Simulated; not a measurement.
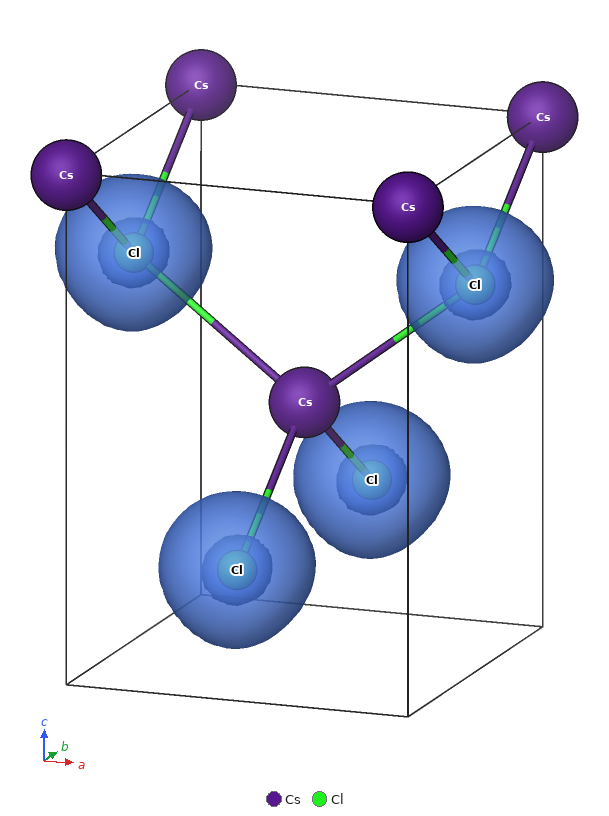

*CsCl. Isosurface of the ELF at 0.8 (blue), seen slightly off an axis. Only the valence region is drawn (cores and ρ < 0.01 e/Å³ removed). Sticks mark near contacts.*

Space group Imm2; started from the zincblende prototype, which need not be the ambient phase; changed on purpose from its base cell (shear xy strain +5.1%).

Computed with DFT, r2SCAN, plane waves, PAW.

Core electrons are frozen (PAW), and the valence fields are smoothed inside the atomic spheres.

Question: Where are the electrons localised?

Answer: The surface consists of two regions wrapped around Cl (the valence shell of each), counted in one cell of 4 atoms. Any copies at cell faces, edges or corners count once. Along the contacts the grid gives the following. Cs–Cl (3.38 Å): the ELF is about 0.05 at the midpoint: a closed-shell, largely ionic contact.

Question: Does the calculation give a band gap?

Answer: It is gapped, with a Kohn–Sham gap of 4.9 eV on the k-point mesh, an upper bound to the gap of this method.

The r2SCAN single point behind this (2 atoms in its input) took 5.2 s (wall time) on 4 threads of Arm Neoverse V2. Command: `dft run input.yaml --threads 4 --pin off --max-ram 3686MiB --backend cpu --events-out ev --progress --plain --runs-dir out`. The host was shared, so the time is rough. The program was a development build.
